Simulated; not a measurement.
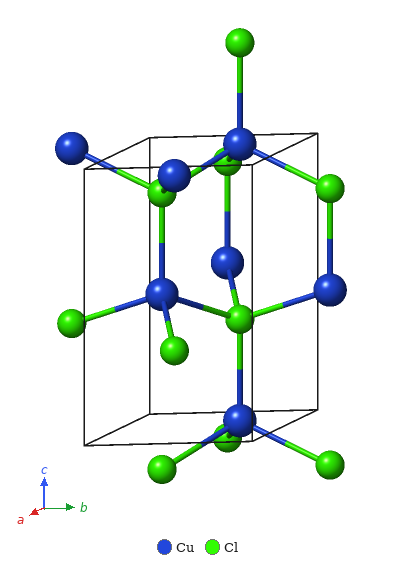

The crystal in a ball-and-stick representation, seen slightly off an axis. Thin lines show the conventional unit cell, with boundary atoms drawn in all their periodic places. Periodic images bonded to atoms of the box are shown as well.

CuCl, wurtzite, space group P6_3mc (No. 186), a = 3.763 Å, b = 3.763 Å, c = 6.269 Å, α = 90.00°, β = 90.00°, γ = 120.00°. Starting structure: a structure type filled with these elements by a generator (whether the compound takes this form wasn't checked). Earlier steps of the study, as a rule a relaxation of our own, may have changed the cell and positions, so they can lie some per cent off the listed ones. It was the input of a calculation with the program.

This one geometry was computed with an electronic-structure code (DFT, plane waves, PAW) at six levels of theory: PBE, LC-wPBE, r2SCAN, r2SCAN0, PBE0 and HSE06. It was relaxed beforehand with r2SCAN.

Question: Which level gives the highest pressure at this volume, and what does that say about its equilibrium volume?

Answer: Highest: PBE0 (2.5 GPa) and HSE06 (2.6 GPa), which points to the largest equilibrium volume. Lowest, with the smallest volume: r2SCAN (0.0 GPa). Levels within 0.5 GPa of each other can't be told apart.

Question: How does the band gap change with the level of theory?

Answer: PBE: a gap of 0.64 eV, direct; r2SCAN: a gap of 1.01 eV, direct; HSE06: a gap of 2.45 eV, direct; PBE0: a gap of 3.17 eV, direct; r2SCAN0: a gap of 3.43 eV, direct; LC-wPBE: a gap of 7.62 eV, direct.

Question: Collect the results in a table.

Answer:
| level | cutoff (eV) | k-mesh of the run's cell | gap (eV) | pressure (GPa) |
| --- | --- | --- | --- | --- |
| PBE | 420 | 12×12×4 | 0.64 | 2.0 |
| LC-wPBE | 420 | 6×6×4 | 7.62 | 0.6 |
| r2SCAN | 500 | 12×12×4 | 1.01 | 0.0 |
| r2SCAN0 | 500 | 6×6×4 | 3.43 | 1.4 |
| PBE0 | 420 | 6×6×4 | 3.17 | 2.5 |
| HSE06 | 420 | 6×6×4 | 2.45 | 2.6 |

Gaps are taken on the k-mesh, the band path or extra points of each run.

Wall time of the runs with 4 atoms in the input: PBE band structure, 13 s; r2SCAN single point, 18 s; LC-wPBE single point, 83 s; PBE0 single point, 2.2 min; HSE06 single point, 2.2 min; r2SCAN0 single point, 3.1 min. They ran on 2 threads of Arm Neoverse V1. Launch command: `dft run input.yaml --threads 2 --pin off --max-ram 2211MiB --backend cpu --events-out ev --progress --plain --runs-dir out`. The times give a sense of scale, and aren't a controlled comparison. The hosts were shared, so the times are rough. The program was a development build.
